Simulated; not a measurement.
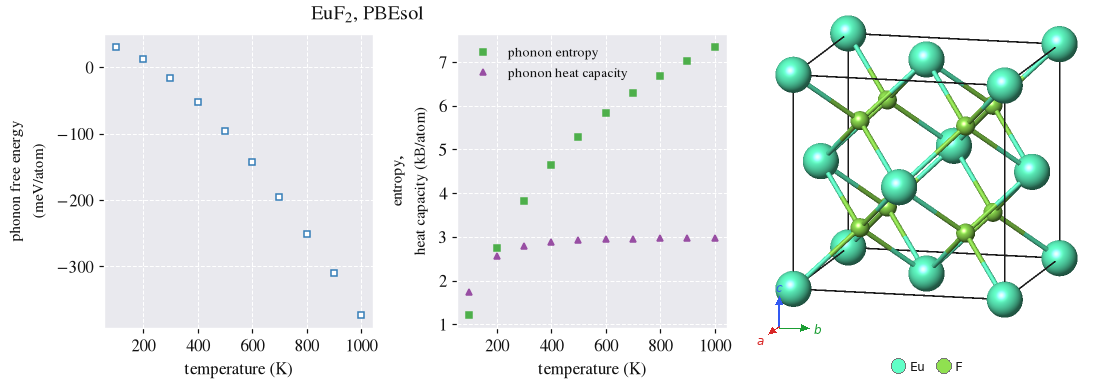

The plot gives the computed phonon free energy, phonon entropy and phonon heat capacity against temperature for EuF₂, space group Fm-3m (No. 225) (cell built by us, not taken from a database). The conventional cell is drawn beside the plot.

Structure:
```cif
data_structure
_symmetry_space_group_name_H-M 'P 1'
_symmetry_Int_Tables_number 1
_cell_length_a 4.0730
_cell_length_b 4.0730
_cell_length_c 4.0730
_cell_angle_alpha 60.000
_cell_angle_beta 60.000
_cell_angle_gamma 60.000
_cell_volume 47.78
loop_
_atom_site_label
_atom_site_type_symbol
_atom_site_fract_x
_atom_site_fract_y
_atom_site_fract_z
_atom_site_occupancy
Eu1 Eu 0.00000 0.00000 0.00000 1
F1 F 0.25000 0.25000 0.25000 1
F2 F 0.75000 0.75000 0.75000 1
```

Method: plane-wave density functional theory, PAW datasets, Gaussian smearing 0.15 eV: harmonic lattice thermodynamics at fixed volume from displacements in the supercell given; kB is Boltzmann's constant. Level: PBEsol, collinear spin. The state reached is ferromagnetic.

- PAW set: soft_2
- wave cutoff: 420 eV
- k mesh of unit cell: 10×10×10
- supercell: (2, 2, 2)

Q: What does the phonon free energy do across the range?

A: It falls from 30 meV/atom at temperature 100 K to −372 meV/atom at 1000 K.

Q: What does the phonon entropy do across the range?

A: It rises from 1.219 kB/atom at temperature 100 K to 7.342 kB/atom at 1000 K.

Q: What does the phonon heat capacity do across the range?

A: It rises from 1.739 kB/atom at temperature 100 K to 2.980 kB/atom at 1000 K.

Q: What does the calculation give for the zero point phonon energy?

A: 34.1 meV/atom.

Limits of the calculation: a metal or a gap under 0.1 eV, low and unstable modes depend on mesh and smearing.

The PBEsol phonon run behind this took 6.6 min of wall time on 4 threads of Arm Neoverse V1, with a peak memory of 3.6 GiB. The command was `dft run input.yaml --threads 4 --pin off --max-ram 8192MiB --backend cpu --events-out ev --progress --plain --runs-dir out`. The host was shared, so the time is rough. The program was a development build.
